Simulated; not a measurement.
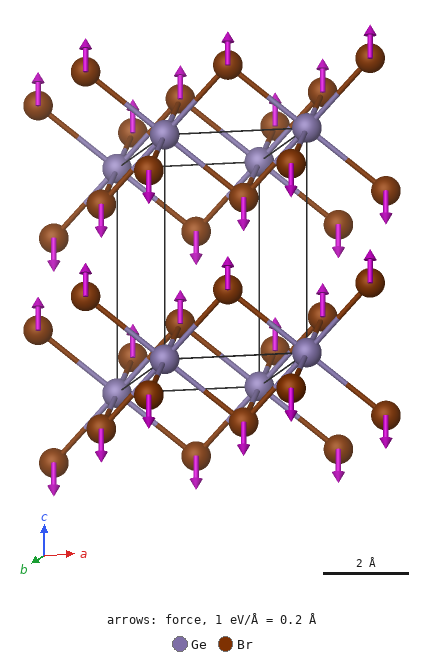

Starting geometry of solid GeBr$_{2}$ (a generated structure, set up in P-3m1) with the computed forces as purple arrows. A ball-and-stick model of the cell of the calculation, seen from a free direction.

Case: cell and atoms relaxed from a first guess.

Level of theory: DFT, PBE, PAW with the program's default frozen-core files, scalar-relativistic.

The input:
```yaml
crystal:
  lattice:
    - [3.4440981184, 0.0, 0.0]
    - [-1.7220490592, 2.9826764637, 0.0]
    - [0.0, 0.0, 5.5105569895]
  atoms:
    - { symbol: Ge, position: [0.0, 0.0, 0.0] }
    - { symbol: Br, position: [0.3333333333, 0.6666666667, 0.25] }
    - { symbol: Br, position: [0.6666666667, 0.3333333333, 0.75] }
kpoints:
  mp_grid: { grid: [12, 12, 7] }
scf:
  occupations: { method: fermi_dirac, width: 0.05 }
hamiltonian:
  xc: pbe
  pseudopotentials: { kind: paw }
output:
  forces: true
  stress: true
relax:
  f_tol: 0.005
  max_steps: 80
  cell: {}
```

Launched with:
```bash
dft run input.yaml --threads 1 --pin off --max-ram 3072MiB --backend cpu --events-out ev --progress --plain --runs-dir out
```

Is this structure relaxed? If not, where do the atoms go?

Answer. It isn't relaxed: the largest force vector, on Br atoms, is 4.14 eV/Å. Measured relative to the changing cell, the final displacements run against the starting forces (cosine between the two patterns −1.00). The largest moves relative to the cell, 0.21 Å, are those of Br2 and Br3. Br3 goes along +c. Ge stays in place. The volume changes by +84.6 %, with a = b 3.444 → 4.071 Å (+18.2 %), c 5.511 → 7.282 Å (+32.1 %). Some distances before and after: Ge1–Br2 2.419 → 2.846 Å. The space group stays P-3m1 (No. 164). After 15 accepted moves (18 points after the start) the energy has fallen by 1144 meV per atom. The largest force component goes from 4.1 to 0.00096 eV/Å. The pressure goes from 45.72 to −0.01 GPa. At 3 points the geometry stayed and the basis and grid were re-selected for the new cell (energy shift of 26.3 meV per atom at most each time).

The run behind this (3 atoms in its input) took 3.3 min on one thread (processor not recorded). The program was a development build.
